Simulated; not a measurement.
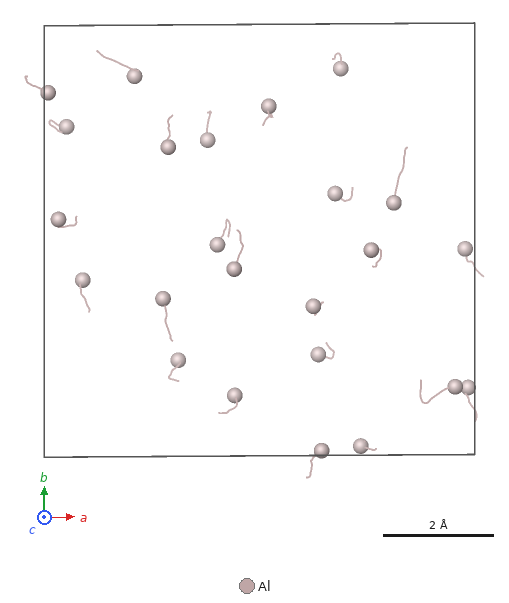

First-principles dynamics of an amorphous cell of composition Al (24 atoms in the cell), 72 fs long. Lines trace each atom's path, in the colour of its element; spheres stand at the starting positions. Seen along the c axis in the simulation cell.

The calculation used DFT PBE, scalar-relativistic, plane waves, PAW. Run with plane-wave cutoff 320 eV; k-point mesh 1 × 1 × 1; Fermi-Dirac smearing 0.155 eV; volume 1.14 times that of the reference cell; set temperature 1800 K; time step 3 fs.

> How do the atoms move?

Root-mean-square distances from the starting positions over the second half, with the common drift of all atoms taken out: Al 0.54 Å. The run lasts only 72 fs, too short to tell vibration from diffusion. The mean temperature in the second half is 2049 K (standard deviation 157 K). The potential energy still changes at the end, so equilibrium isn't shown. The potential energy in the second half lies on average 77.9 meV per atom below the first frame. The mean pressure there is 5.6 GPa.

Limits of the set-up: the k-point mesh may be coarse for a cell with partly filled bands; the cutoff lies below the recommended one; the periodic images lie only 7.3 Å apart, so the values are limited by the cell's size.

Run time: the PBE dynamics run behind this (24 atoms in its input) needed 16 s of wall time on 2 threads of Intel Xeon 6975P-C (Granite Rapids), with a peak memory of 0.43 GiB. The command was `dft run input.yaml --threads 2 --pin off --max-ram 5120MiB --backend cpu --events-out ev --progress --plain --runs-dir out`. The host was shared, and the program was a development build.
